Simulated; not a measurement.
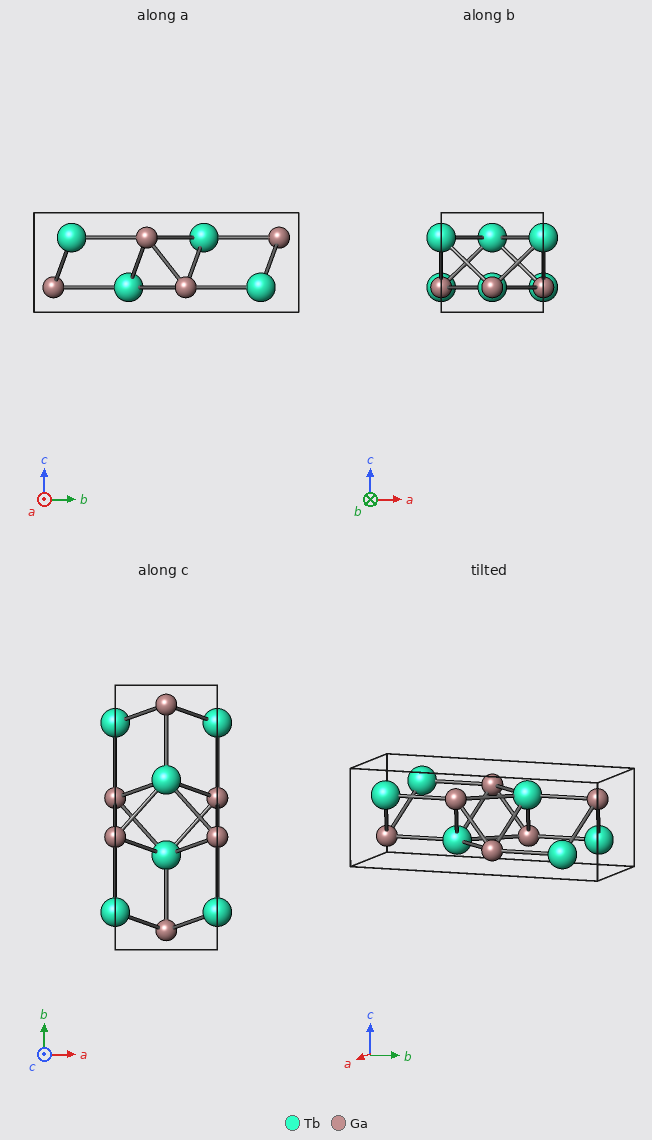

Ball-and-stick drawing of the structure, looking along the a axis, along the b axis, along the c axis and slightly off an axis. Atoms at the boundary of the conventional unit cell (the box) are drawn once for each face, edge or corner they touch.

Lattice parameters: a = 4.2525 Å, b = 11.0185 Å, c = 4.1398 Å, α = 90.000°, β = 90.000°, γ = 90.000°.

Question: Put the structure into a CIF with its space group and independent sites, with free fractional coordinates to two decimals.

Answer:
```cif
data_structure
_symmetry_space_group_name_H-M 'C m c m'
_symmetry_Int_Tables_number 63
_cell_length_a 4.2525
_cell_length_b 11.0185
_cell_length_c 4.1398
_cell_angle_alpha 90.000
_cell_angle_beta 90.000
_cell_angle_gamma 90.000
_cell_volume 193.98
loop_
_atom_site_label
_atom_site_type_symbol
_atom_site_symmetry_multiplicity
_atom_site_Wyckoff_symbol
_atom_site_fract_x
_atom_site_fract_y
_atom_site_fract_z
_atom_site_occupancy
Tb1 Tb 4 c 0.00 0.14 0.75 1
Ga1 Ga 4 c 0.00 0.43 0.75 1
```

Starting structure: a structure type known for this compound. Earlier steps of the study, as a rule a relaxation of our own, may have changed the cell and positions, so they can lie some per cent off the listed ones. It was set up as input for a calculation with the program.

Timing: the PBE+U single point behind this (4 atoms in its input) was stopped at its time limit after 2.6 min of wall time on 2 threads of Arm Neoverse V2, with a peak memory of 0.93 GiB. Command: `dft run input.yaml --threads 2 --pin off --max-ram 2662MiB --backend cpu --events-out ev --progress --plain --runs-dir out`. The host was shared, and the program was a development build.
